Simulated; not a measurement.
Nudged elastic band, with input and output: Ti12H (part 3 of 3)

The same run, continued: Ti12H (defect cell, 13 atoms in the cell); DFT PBE-D3(BJ), scalar-relativistic, plane waves, PAW, no spin polarisation; cutoff 420 eV, 3×2×4 k-mesh, Gaussian smearing of 0.1 eV. It belongs to a series of runs on one base structure; here: band between the two ends.

Geometry of the input (Å; fractional positions):
```
5.9000  0.0000  0.0000
-4.4250  7.6643  0.0000
0.0000  0.0000  4.6846
Ti -0.0015  -0.0005  0.0035
Ti 0.1764  0.2329  0.4871
Ti -0.0016  0.3344  0.0009
Ti 0.1639  0.5547  0.5063
Ti 0.0019  0.6667  0.0061
Ti 0.1702  0.8853  0.4920
Ti 0.4977  -0.0017  0.0003
Ti 0.6671  0.2232  0.4975
Ti 0.5057  0.3379  -0.0018
Ti 0.6695  0.5579  0.5042
Ti 0.4944  0.6636  0.0101
Ti 0.6558  0.8848  0.4929
H  0.0018  0.0034  0.6070
```

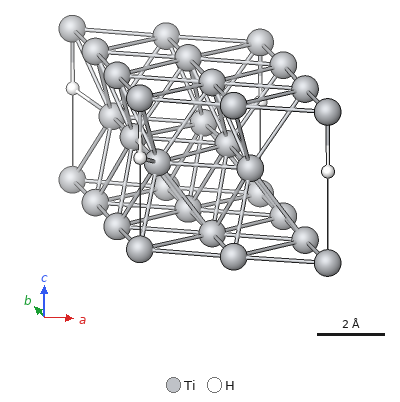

Fig. 1: The starting structure (ball-and-stick view of the cell of the calculation, seen slightly off an axis). An atom can appear more than once, as a periodic image.

### Output, continued
```
  k-point 2: bands = ["-43.7383", "-43.5456", "-43.5330", "-43.5011", "-43.4938", "-43.4927", "-43.4866", "-43.4665", "-43.4625", "-43.4622", "-43.4567", "-43.4006", "-20.2142", "-20.1335", "-20.0934", "-20.0799", "-20.0548", "-20.0530", "-20.0474", "-20.0416", "-20.0166", "-19.9979", "-19.9325", "-19.8480", "-19.8249", "-19.8045", "-19.7827", "-19.7821", "-19.7053", "-19.6972", "-19.6899", "-19.6732", "-19.6592", "-19.6555", "-19.6487", "-19.6460", "-19.6274", "-19.6194", "-19.6181", "-19.6066", "-19.6009", "-19.5906", "-19.5866", "-19.5842", "-19.5474", "-19.5417", "-19.5042", "-19.4976", "6.5847", "8.8698", "9.5842", "10.4371", "10.4810", "10.5065", "10.6370", "10.6836", "10.8698", "11.0164", "11.0390", "11.0973", "11.3182", "12.3814", "12.4387", "12.4720", "12.4882", "12.5374", "12.5802", "12.5909", "12.6077", "12.6112", "13.1849", "13.2081", "13.2836", "13.3080", "13.3382", "13.3393", "13.4669", "13.6726", "13.8002", "13.8225", "13.8725", "13.8886", "13.9237", "13.9437", "14.3553", "14.4206", "14.6940"]
  k-point 13: bands = ["-43.7392", "-43.5604", "-43.5383", "-43.5116", "-43.4989", "-43.4907", "-43.4755", "-43.4723", "-43.4592", "-43.4495", "-43.4474", "-43.3964", "-20.1874", "-20.0825", "-20.0758", "-20.0622", "-20.0338", "-20.0288", "-20.0021", "-19.9911", "-19.9812", "-19.9091", "-19.8855", "-19.8636", "-19.8495", "-19.8103", "-19.8007", "-19.7709", "-19.7565", "-19.7380", "-19.7308", "-19.7146", "-19.7021", "-19.6922", "-19.6838", "-19.6724", "-19.6505", "-19.6444", "-19.6316", "-19.6154", "-19.5951", "-19.5886", "-19.5772", "-19.5687", "-19.5570", "-19.5478", "-19.5230", "-19.4968", "6.4332", "8.5959", "9.4603", "9.9033", "10.7825", "10.8364", "10.8622", "11.1346", "11.4147", "11.4299", "11.4522", "11.5084", "11.6111", "11.9533", "11.9655", "11.9999", "12.0900", "12.3171", "12.4330", "12.4573", "12.5375", "12.5596", "12.6126", "13.2348", "13.3564", "13.3702", "13.3961", "13.4872", "13.4924", "13.5910", "13.6576", "13.7155", "13.7426", "13.8425", "13.9267", "14.1312", "14.1729", "14.2014", "14.2456"]
this run last wrote the band of iteration 4 to [file]
--- NEB band (9 images, 4 band iterations, 471 SCF iterations) ---
  forward barrier  = 0.119602 eV
  backward barrier = 0.119347 eV
  lagrangian_above_aufbau_ev (what the smearing adds, to first order; not taken off the barriers): saddle image -0.058050 eV, end points -0.053884 and -0.053409 eV
  climbing image's point = of a kind that is not told: the force calls were inconclusive, a negative curvature could not be distinguished from the path's own, the only one lies far off the path, or fixed occupations may fill a level only in part (lowest curvatures found: -2.32 and 0.20 eV/Å²)
  energies are F+E_penalty+E_count in eV, relative to image 0
  image     s (Å)  Δ vs image 0  max|band force component| (eV/Å)
      0    0.0000      0.000000                                 —
      1    0.1323      0.014254                          9.564e-3
      2    0.2646      0.055115                          9.958e-3
      3    0.3969      0.100339                          1.464e-2
  *   4    0.5291      0.119602                          2.038e-2
      5    0.6650      0.099052                          1.476e-2
      6    0.8008      0.052155                          1.057e-2
      7    0.9366      0.011817                          1.001e-2
      8    1.0725      0.000255                                 —
  climbing-image geometry (image 4):
  cell:  # Å, volume = 211.8354 Å³
    - [5.9, 0.0, 0.0]
    - [-4.425, 7.664325, 0.0]
    - [0.0, 0.0, 4.6846]
  atoms:
    - { symbol: Ti, position: [-0.0038467747669062623, 0.00036415940316342774, -0.0004709740742746894] }
    - { symbol: Ti, position: [0.18635648612988887, 0.24084227353464396, 0.4992805057693431] }
    - { symbol: Ti, position: [-0.0003277196362583279, 0.33388007517214957, -0.0004777910855252353] }
    - { symbol: Ti, position: [0.1606375247882742, 0.5529238167461348, 0.4996987023897731] }
    - { symbol: Ti, position: [0.0032489327348385055, 0.6681639946012414, -0.0003174162009365134] }
    - { symbol: Ti, position: [0.1712901229203625, 0.8828284504894228, 0.49956907694136937] }
    - { symbol: Ti, position: [0.49498442010249444, -0.0027804959990693026, -0.0003431645517711098] }
    - { symbol: Ti, position: [0.6688689699740813, 0.2206021104969305, 0.4995844284279765] }
    - { symbol: Ti, position: [0.5077279997762885, 0.3371518674838663, -0.00047474437579154966] }
    - { symbol: Ti, position: [0.6741722978160057, 0.5594031879230797, 0.49972699668985215] }
    - { symbol: Ti, position: [0.49384294443249954, 0.6619908017632242, -0.000172483811644725] }
    - { symbol: Ti, position: [0.6453819535006795, 0.879541057486802, 0.49966387781721616] }
    - { symbol: H, position: [-0.0003589427722485595, 0.0048635558984115815, 0.499406446064414] }
```

### The last band as extended XYZ (Å, eV, eV/Å)
```
13
Lattice="5.9000 0.0000 0.0000 -4.4250 7.6643 0.0000 0.0000 0.0000 4.6846" Properties=species:S:1:pos:R:3:forces:R:3 image=0 energy=-30019.46084
Ti   -0.0067   -0.0041    0.0164    0.0056  -0.0124   0.0142
Ti    0.0104    1.7851    2.2817    0.0050   0.0280  -0.0188
Ti   -1.4892    2.5631    0.0043   -0.0025   0.0122   0.0011
Ti   -1.4876    4.2512    2.3720    0.0047  -0.0023  -0.0073
Ti   -2.9388    5.1099    0.0284   -0.0074  -0.0038  -0.0032
Ti   -2.9133    6.7853    2.3049   -0.0053   0.0026   0.0090
Ti    2.9440   -0.0129    0.0014   -0.0104   0.0129   0.0015
Ti    2.9479    1.7109    2.3307    0.0027   0.0002  -0.0038
Ti    1.4886    2.5898   -0.0086    0.0023  -0.0075   0.0030
Ti    1.4813    4.2762    2.3619   -0.0027  -0.0141  -0.0012
Ti   -0.0194    5.0861    0.0473    0.0079   0.0018   0.0044
Ti   -0.0460    6.7816    2.3089   -0.0001  -0.0009   0.0009
H    -0.0042    0.0257    2.8433    0.0002  -0.0168   0.0002
13
Lattice="5.9000 0.0000 0.0000 -4.4250 7.6643 0.0000 0.0000 0.0000 4.6846" Properties=species:S:1:pos:R:3:forces:R:3 image=1 energy=-30019.44659
Ti   -0.0204   -0.0001   -0.0265   -0.0011  -0.0035   0.0045
Ti    0.0260    1.8175    2.2935   -0.0030  -0.0338  -0.0511
Ti   -1.4833    2.5618    0.0110   -0.0015   0.0034  -0.0170
Ti   -1.4930    4.2441    2.3624    0.0052   0.0063  -0.0071
Ti   -2.9380    5.1181    0.0196    0.0020  -0.0059  -0.0067
Ti   -2.9104    6.7787    2.3060   -0.0206   0.0170  -0.0367
Ti    2.9340   -0.0162    0.0046    0.0005   0.0018  -0.0142
Ti    2.9634    1.6992    2.3506   -0.0013   0.0086  -0.0132
Ti    1.5007    2.5869    0.0029    0.0011   0.0015  -0.0162
Ti    1.4941    4.2806    2.3627   -0.0082  -0.0100  -0.0071
Ti   -0.0154    5.0786    0.0355    0.0043   0.0019   0.0070
Ti   -0.0689    6.7615    2.3069    0.0196   0.0202  -0.0449
H    -0.0177    0.0319    2.7331    0.0031  -0.0074   0.2028
13
Lattice="5.9000 0.0000 0.0000 -4.4250 7.6643 0.0000 0.0000 0.0000 4.6846" Properties=species:S:1:pos:R:3:forces:R:3 image=2 energy=-30019.40573
Ti   -0.0233    0.0021   -0.0410    0.0004  -0.0028  -0.0715
Ti    0.0307    1.8358    2.3121   -0.0059  -0.0210  -0.0688
Ti   -1.4809    2.5601    0.0098   -0.0020  -0.0003  -0.0153
Ti   -1.4971    4.2402    2.3552    0.0011   0.0001  -0.0111
Ti   -2.9381    5.1208    0.0131   -0.0001  -0.0022  -0.0091
Ti   -2.9018    6.7718    2.3173   -0.0157   0.0177  -0.0596
Ti    2.9328   -0.0190    0.0053    0.0006   0.0016  -0.0162
Ti    2.9674    1.6940    2.3531   -0.0017   0.0055  -0.0038
Ti    1.5025    2.5853    0.0052    0.0046   0.0016  -0.0156
Ti    1.4991    4.2854    2.3580   -0.0057  -0.0061  -0.0032
Ti   -0.0158    5.0759    0.0226    0.0039   0.0003   0.0075
Ti   -0.0789    6.7492    2.3176    0.0116   0.0168  -0.0717
H    -0.0214    0.0353    2.6035    0.0089  -0.0113   0.3383
13
Lattice="5.9000 0.0000 0.0000 -4.4250 7.6643 0.0000 0.0000 0.0000 4.6846" Properties=species:S:1:pos:R:3:forces:R:3 image=3 energy=-30019.36050
Ti   -0.0241    0.0028   -0.0274    0.0009  -0.0013  -0.0802
Ti    0.0328    1.8437    2.3268   -0.0071   0.0025  -0.0458
Ti   -1.4799    2.5594    0.0044   -0.0024  -0.0023  -0.0081
Ti   -1.4986    4.2385    2.3481   -0.0039  -0.0061  -0.0081
Ti   -2.9378    5.1212    0.0060    0.0000   0.0003  -0.0058
Ti   -2.8974    6.7678    2.3295   -0.0100   0.0136  -0.0409
Ti    2.9326   -0.0205    0.0026    0.0002   0.0003  -0.0084
Ti    2.9692    1.6918    2.3479   -0.0021   0.0023   0.0009
Ti    1.5032    2.5845    0.0024    0.0065   0.0018  -0.0083
Ti    1.5013    4.2872    2.3500   -0.0018  -0.0006  -0.0004
Ti   -0.0159    5.0745    0.0105    0.0040  -0.0021   0.0037
Ti   -0.0832    6.7433    2.3298   -0.0005   0.0077  -0.0495
H    -0.0231    0.0369    2.4711    0.0164  -0.0160   0.2509
13
Lattice="5.9000 0.0000 0.0000 -4.4250 7.6643 0.0000 0.0000 0.0000 4.6846" Properties=species:S:1:pos:R:3:forces:R:3 image=4 energy=-30019.34124
Ti   -0.0243    0.0028   -0.0022    0.0014  -0.0011   0.0003
Ti    0.0338    1.8459    2.3389   -0.0077   0.0104   0.0023
Ti   -1.4794    2.5590   -0.0022   -0.0028  -0.0029  -0.0002
Ti   -1.4989    4.2378    2.3409   -0.0056  -0.0081  -0.0006
Ti   -2.9375    5.1210   -0.0015    0.0002   0.0011  -0.0005
Ti   -2.8959    6.7663    2.3403   -0.0106   0.0133   0.0012
Ti    2.9327   -0.0213   -0.0016   -0.0001  -0.0002  -0.0007
Ti    2.9702    1.6908    2.3404   -0.0022   0.0015  -0.0006
Ti    1.5037    2.5840   -0.0022    0.0074   0.0021   0.0000
Ti    1.5023    4.2874    2.3410   -0.0005   0.0009  -0.0007
Ti   -0.0156    5.0737   -0.0008    0.0043  -0.0033  -0.0015
Ti   -0.0842    6.7411    2.3407   -0.0042   0.0052   0.0014
H    -0.0236    0.0373    2.3395    0.0204  -0.0189  -0.0004
13
Lattice="5.9000 0.0000 0.0000 -4.4250 7.6643 0.0000 0.0000 0.0000 4.6846" Properties=species:S:1:pos:R:3:forces:R:3 image=5 energy=-30019.36179
Ti   -0.0234    0.0019    0.0246    0.0008  -0.0012   0.0812
Ti    0.0333    1.8427    2.3525   -0.0069   0.0016   0.0491
Ti   -1.4793    2.5586   -0.0092   -0.0022  -0.0025   0.0096
Ti   -1.4980    4.2378    2.3333   -0.0040  -0.0062   0.0070
Ti   -2.9372    5.1203   -0.0094    0.0000   0.0007   0.0065
Ti   -2.8967    6.7670    2.3523   -0.0113   0.0141   0.0414
Ti    2.9333   -0.0213   -0.0061    0.0001   0.0003   0.0104
Ti    2.9698    1.6910    2.3325   -0.0019   0.0025  -0.0021
Ti    1.5038    2.5837   -0.0069    0.0061   0.0017   0.0097
Ti    1.5019    4.2863    2.3317   -0.0017  -0.0005  -0.0010
Ti   -0.0153    5.0737   -0.0129    0.0038  -0.0021  -0.0053
Ti   -0.0825    6.7426    2.3530    0.0006   0.0084   0.0505
H    -0.0225    0.0360    2.2052    0.0165  -0.0166  -0.2572
13
Lattice="5.9000 0.0000 0.0000 -4.4250 7.6643 0.0000 0.0000 0.0000 4.6846" Properties=species:S:1:pos:R:3:forces:R:3 image=6 energy=-30019.40869
Ti   -0.0217    0.0003    0.0377    0.0000  -0.0028   0.0675
Ti    0.0316    1.8332    2.3682   -0.0053  -0.0222   0.0711
Ti   -1.4797    2.5585   -0.0143   -0.0016  -0.0006   0.0165
Ti   -1.4957    4.2387    2.3261    0.0012   0.0001   0.0102
Ti   -2.9369    5.1189   -0.0164    0.0000  -0.0015   0.0095
Ti   -2.9007    6.7704    2.3652   -0.0173   0.0183   0.0588
Ti    2.9342   -0.0205   -0.0083    0.0003   0.0015   0.0175
Ti    2.9684    1.6926    2.3277   -0.0016   0.0058   0.0035
Ti    1.5037    2.5836   -0.0093    0.0039   0.0014   0.0168
Ti    1.5001    4.2835    2.3238   -0.0056  -0.0061   0.0022
Ti   -0.0146    5.0743   -0.0252    0.0038   0.0005  -0.0093
Ti   -0.0772    6.7480    2.3656    0.0132   0.0179   0.0710
H    -0.0200    0.0333    2.0695    0.0091  -0.0123  -0.3353
13
Lattice="5.9000 0.0000 0.0000 -4.4250 7.6643 0.0000 0.0000 0.0000 4.6846" Properties=species:S:1:pos:R:3:forces:R:3 image=7 energy=-30019.44902
Ti   -0.0176   -0.0029    0.0201   -0.0017  -0.0033  -0.0083
Ti    0.0268    1.8127    2.3878   -0.0016  -0.0329   0.0504
Ti   -1.4818    2.5594   -0.0144   -0.0011   0.0035   0.0168
Ti   -1.4907    4.2422    2.3190    0.0049   0.0059   0.0060
Ti   -2.9362    5.1150   -0.0227    0.0023  -0.0050   0.0060
Ti   -2.9090    6.7768    2.3763   -0.0205   0.0163   0.0330
Ti    2.9365   -0.0184   -0.0070   -0.0001   0.0011   0.0129
Ti    2.9645    1.6974    2.3318   -0.0016   0.0087   0.0131
Ti    1.5022    2.5844   -0.0056    0.0002   0.0010   0.0158
Ti    1.4951    4.2774    2.3196   -0.0079  -0.0095   0.0062
Ti   -0.0137    5.0764   -0.0382    0.0044   0.0022  -0.0088
Ti   -0.0656    6.7603    2.3758    0.0202   0.0194   0.0408
H    -0.0151    0.0286    1.9375    0.0026  -0.0074  -0.1840
13
Lattice="5.9000 0.0000 0.0000 -4.4250 7.6643 0.0000 0.0000 0.0000 4.6846" Properties=species:S:1:pos:R:3:forces:R:3 image=8 energy=-30019.46059
Ti   -0.0025   -0.0081   -0.0270    0.0023  -0.0047  -0.0061
Ti    0.0092    1.7766    2.3932    0.0063   0.0275   0.0264
Ti   -1.4856    2.5645   -0.0078   -0.0035  -0.0023  -0.0005
Ti   -1.4832    4.2495    2.3142   -0.0023  -0.0037  -0.0012
Ti   -2.9374    5.1037   -0.0285    0.0008   0.0116  -0.0038
Ti   -2.9107    6.7815    2.3742    0.0058  -0.0016  -0.0039
Ti    2.9487   -0.0113   -0.0050   -0.0079  -0.0090  -0.0004
Ti    2.9494    1.7103    2.3535    0.0022  -0.0018  -0.0055
Ti    1.4882    2.5846    0.0041    0.0037   0.0003   0.0025
Ti    1.4808    4.2689    2.3244    0.0034  -0.0024  -0.0056
Ti   -0.0163    5.0869   -0.0448   -0.0010  -0.0049  -0.0109
Ti   -0.0407    6.7788    2.3718   -0.0098  -0.0030  -0.0024
H    -0.0004    0.0177    1.8274   -0.0001  -0.0061   0.0113
```

### Summary

| quantity | value |
| --- | --- |
| outcome | converged |
| highest image above the start | 0.120 eV |
| highest image above the end | 0.119 eV |
| electrons treated | 145 |
| wall time | 6.4 min (CPU time 23 min) |
| peak memory | 2.2 GiB |
